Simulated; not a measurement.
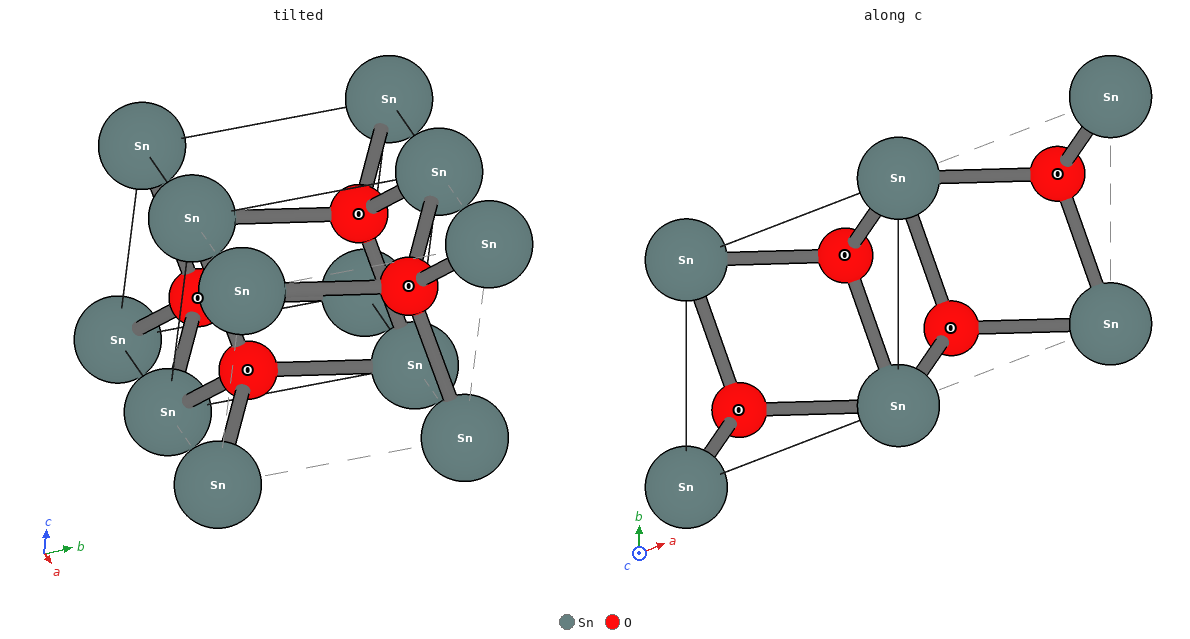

The crystal in a ball-and-stick representation, seen slightly off an axis and along the c axis. 2×1×1 cells are drawn; the solid outline is the simulation cell.

Here is the input:
```yaml
crystal:
  lattice:
    - [0.0, 2.5334669716, 2.6094709807]
    - [2.5334669716, 0.0, 2.6094709807]
    - [2.5334669716, 2.5334669716, 0.0]
  atoms:
    - { symbol: Sn, position: [0.0, 0.0, 0.0] }
    - { symbol: O, position: [0.25, 0.25, 0.25] }
    - { symbol: O, position: [0.75, 0.75, 0.75] }
kpoints:
  mp_grid: { grid: [8, 8, 8] }
  band_path:
    path:
      - [0.0, 0.0, 0.0]
      - [0.5, 0.0, 0.5]
      - [0.625, 0.25, 0.625]
      - [0.375, 0.375, 0.75]
      - [0.5, 0.5, 0.5]
      - [0.5, 0.25, 0.75]
      - [0.25, -0.25, -0.5]
    npoints: 1
hamiltonian:
  xc: r2scan
scf:
  occupations: { method: fermi_dirac, width: 0.02 }
  n_extra_bands: 4
output:
  forces: true
  stress: true
  eigenvalues: true
```
Run as:
```sh
dft run input.yaml --threads 4 --pin off --max-ram 4608MiB --backend cpu --events-out ev --progress --plain --runs-dir out
```

Method used: unnamed code, DFT, r2SCAN, plane waves, PAW. It ran with E_cut = 500 eV, the zone sampled with 8×8×8 points, Fermi-Dirac smearing of 0.02 eV, no spin polarisation.

Metal or not?

A semiconductor at this level, with a gap of 0.38 eV, indirect; the smallest direct gap is 1.71 eV.

What is the pressure at this volume?

The computed pressure is -6.2 GPa (stretched: it would shrink). The stress isn't hydrostatic: its largest component is 15.5 GPa in size.

It goes back to a structure type filled with these elements by a generator (whether the compound takes this form wasn't checked). The cell was then strained or its atoms displaced on purpose. The program was used for an electronic-structure calculation on it.

At this level of theory the cell isn't at rest (stretched, at -6 GPa), so its distances can differ from those at equilibrium, the more so the softer the solid.

Run time: the r2SCAN single point behind this (3 atoms in its input) took 2.1 s on 4 threads of Intel Xeon at 2.7 GHz, with a peak memory of 0.45 GiB. The host was shared, so the time is rough. The program was a development build.
